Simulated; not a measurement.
CoPd

Input

```
crystal:
  lattice:
    - [2.674235, -4.634756, 0.008492]
    - [2.676331, 4.635966, -5.2e-05]
    - [0.013504, -0.007892, 8.620085]
  atoms:
    - { symbol: Co, position: [0.3410491796, 0.1703134571, 0.1340314781], spin: 2.11 }
    - { symbol: Co, position: [0.838105584, 0.1823366642, 0.1294804787], spin: 2.16 }
    - { symbol: Co, position: [0.3198380823, 0.6596777944, 0.1344097391], spin: 2.18 }
    - { symbol: Co, position: [0.8383191692, 0.6551083814, 0.1294679755], spin: 2.16 }
    - { symbol: Co, position: [0.6724561359, 0.3358462223, 0.3582547894], spin: 2.17 }
    - { symbol: Co, position: [0.6704431627, 0.3348341774, 0.8979319785], spin: 2.25 }
    - { symbol: Co, position: [0.1641857568, 0.3350647702, 0.3573288332], spin: 2.17 }
    - { symbol: Co, position: [0.1643165611, 0.8285534517, 0.3573451233], spin: 2.17 }
    - { symbol: Pd, position: [0.3292133289, 0.1642498531, 0.6085764827], spin: 0.32 }
    - { symbol: Pd, position: [0.8287702596, 0.166747496, 0.6205361402], spin: 0.28 }
    - { symbol: Pd, position: [0.3270259359, 0.663166805, 0.6136742506], spin: 0.25 }
    - { symbol: Pd, position: [0.8287820128, 0.6612646114, 0.6205952749], spin: 0.28 }
    - { symbol: Pd, position: [0.1722881282, 0.3347955749, 0.8884535247], spin: 0.42 }
    - { symbol: Pd, position: [0.670522108, 0.834817863, 0.357966676], spin: 0.43 }
    - { symbol: Pd, position: [0.669478317, 0.8342969912, 0.8924850687], spin: 0.41 }
    - { symbol: Pd, position: [0.1724589231, 0.8370082891, 0.8884310725], spin: 0.42 }
basis:
  ecutwfc: 420
kpoints:
  mp_grid: { grid: [6, 6, 4] }
hamiltonian:
  xc: pbe
scf:
  occupations: { method: gaussian, width: 0.1 }
  lower_state_search: "off"
  n_extra_bands: 18
output:
  forces: true
  stress: true
  eigenvalues: true
  populations: true
  dos:
    method: { smearing: { sigma: 0.1, scheme: gaussian } }
    projected: true
    de: 0.02
  write_density: true
  write_potential: true
  elf: true
  volumetric_format: npy
magnetization:
  spin_polarized: true
```

Run with:

```sh
dft run input.yaml --threads 4 --pin off --max-ram 9216MiB --backend cpu --events-out ev --progress --plain --runs-dir out
```

Below, planes, directions and counts refer to the conventional cell (a = 9.27 Å, b = 5.35 Å, c = 8.62 Å, α = 90.00°, β = 90.21°, γ = 90.00°).

Space group Cm (the run itself found P1); a generated structure, not necessarily the stable one; spin-polarised.

Level of theory: DFT PBE, scalar-relativistic, plane waves, PAW.

Core electrons are frozen (PAW), and the valence fields are smoothed inside the atomic spheres.

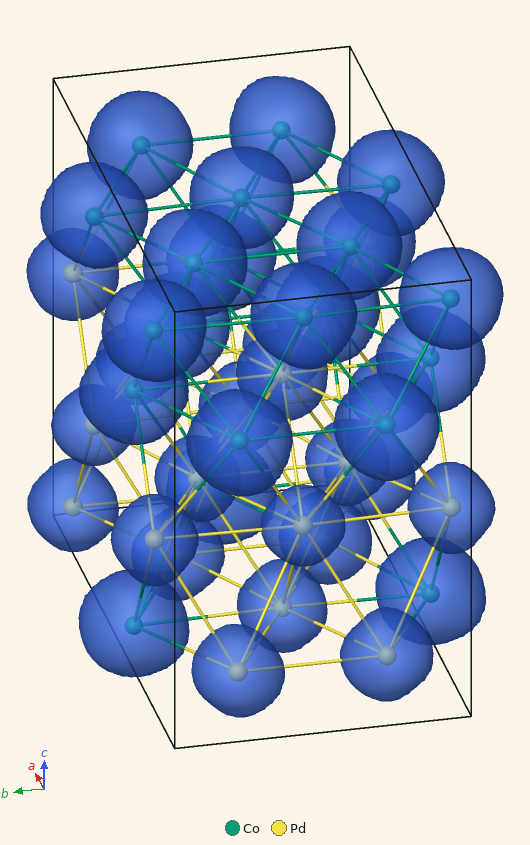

Figure 1. Isosurface of the spin density at +0.06 e/Å³ (blue), seen at an oblique angle. Sticks mark near contacts.

> Which atoms carry the moments, and with what signs?

The largest spin moments sit on Co: +2.0 μB (×16) in one cell of 32 atoms, with smaller moments on other sites: Pd (up to +0.39 μB): parallel moments (a ferromagnetic arrangement) in this solution. The cell of the calculation (16 atoms) carries 17.6 μB of net spin moment.

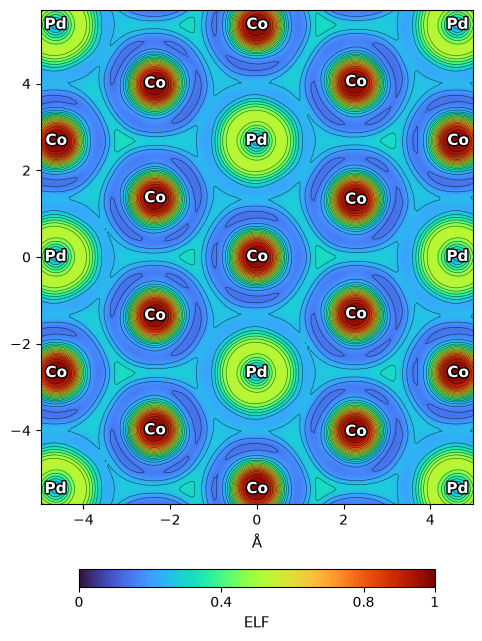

Figure 2. Electron localisation function on the (001) plane of the conventional cell.

> What do the fields say about this system?

- The section cuts through Co and Pd sites.
- Co–Co (2.63 Å): the ELF is about 0.30 at the midpoint; no localised pair shows between them.
- The features right at Co and Pd lie inside the PAW spheres, where the map follows smoothed inner orbitals and isn't to be read closely.

> Metal or insulator at this level of theory?

It is metallic or semimetallic at this level of theory: no gap opens.

The PBE single point behind this (16 atoms in its input) took 6.4 min (wall time) on 4 threads of Intel Xeon Platinum 8375C (Ice Lake), with a peak memory of 3.7 GiB. The host was shared, and the program was a development build.
